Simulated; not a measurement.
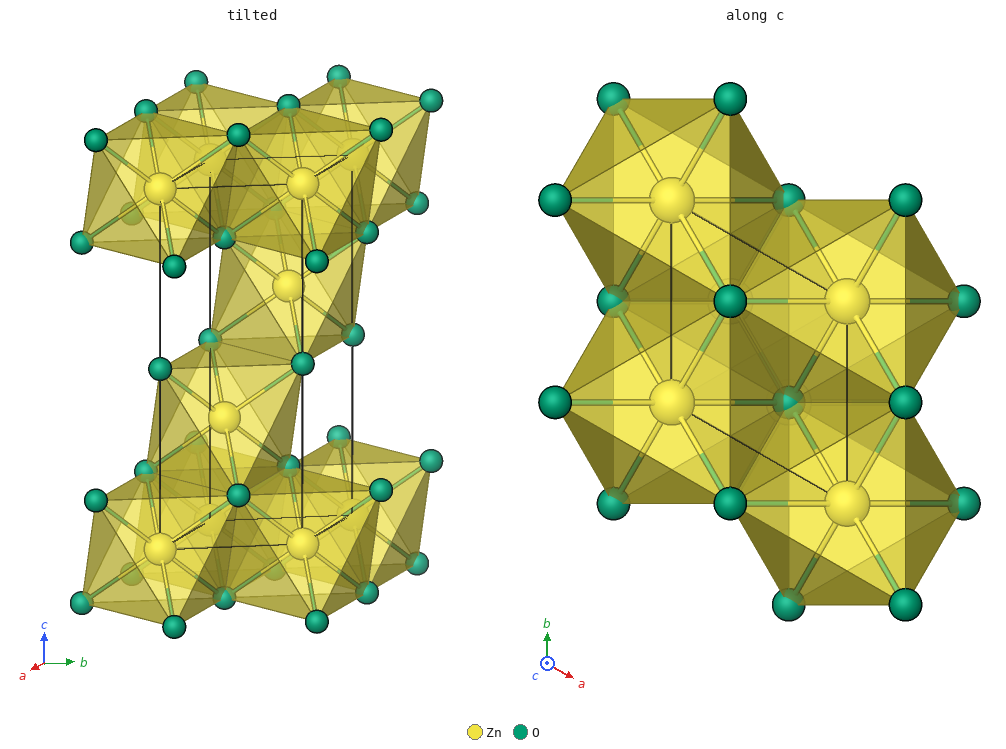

The figure gives a polyhedral picture of the atoms, viewed slightly off an axis and along the c axis. The frame is the conventional unit cell; atoms at its boundary are shown with their periodic copies. Some neighbours outside the box are added.

ZnO, space group R-3m (No. 166), a = 3.018 Å, b = 3.018 Å, c = 7.697 Å, α = 90.00°, β = 90.00°, γ = 120.00°. The structure was taken from a structure type filled with these elements by a generator (whether the compound takes this form wasn't checked). The cell was then strained or its atoms displaced on purpose. It went into a calculation with the program.

This one geometry was computed with an electronic-structure code (DFT, plane waves, PAW) at three levels of theory: PBE, r2SCAN and HSE06. It was relaxed with r2SCAN and then strained.

Question: Which level gives the highest pressure at this volume, and what does that say about its equilibrium volume?

Answer: Highest: PBE (0.5 GPa), which points to the largest equilibrium volume. Lowest, with the smallest volume: r2SCAN (-7.2 GPa). Levels within 0.5 GPa of each other can't be told apart.

Question: How does the band gap change with the level of theory?

Answer: PBE: a gap of 0.71 eV, indirect; r2SCAN: a gap of 1.31 eV, indirect; HSE06: a gap of 2.43 eV, indirect.

Question: Collect the results in a table.

Answer:
| level | cutoff (eV) | k-mesh of the run's cell | gap (eV) | pressure (GPa) |
| --- | --- | --- | --- | --- |
| PBE | 420 | 10×10×10 | 0.71 | 0.5 |
| r2SCAN | 500 | 10×10×10 | 1.31 | -7.2 |
| HSE06 | 420 | 8×8×8 | 2.43 | -6.3 |

Gaps are taken on the k-mesh or band path of each run.

Wall time of the runs with 2 atoms in the input: PBE single point, 0.66 s; r2SCAN single point, 1.4 s; HSE06 single point, 23 s. They ran on 4 threads (processor not recorded). This isn't a like-for-like benchmark. The program was a development build.
